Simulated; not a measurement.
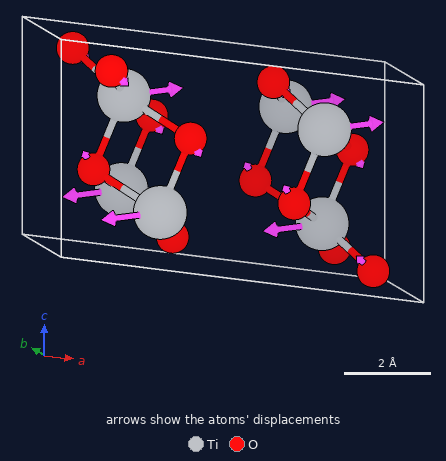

The lowest optical mode of solid TiO₂ (a generated structure), space group C2/m (No. 12), at the zone centre. Displacements are drawn as pink arrows; their common scale and sign are arbitrary. Style: ball-and-stick. Shown: the conventional cell (2 times the calculation's cell), slightly off an axis. Lengths and directions refer to the drawn axes.

These are results of DFT PBE+D3(BJ), scalar-relativistic, plane waves, PAW, not measurements. Settings: plane-wave cutoff 420 eV; k-point mesh 8 × 8 × 6; occupations fixed; no spin polarisation.

Frequencies are those without the non-analytic (LO–TO) term.

Is this crystal at a minimum with respect to the drawn distortion?

Answer. Yes: this softest mode has a real frequency, and so have all others here. That speaks for this wave vector alone: the rest of the zone wasn't checked in this run. This is the A_g mode at 130 cm⁻¹, the lowest optical level, Raman-active by symmetry. Atoms of one kind move against one another, with no net shift of any sublattice; the kinetic energy is shared as Ti 96 %, O 4 %.

The PBE+D3(BJ) phonon run behind this took 11 min (wall time) on one thread of Arm Neoverse V2, with a peak memory of 1.8 GiB. Command: `dft run input.yaml --threads 1 --pin off --max-ram 2560MiB --backend cpu --events-out ev --progress --plain --runs-dir out`. The host was shared with other jobs. The program was a development build.
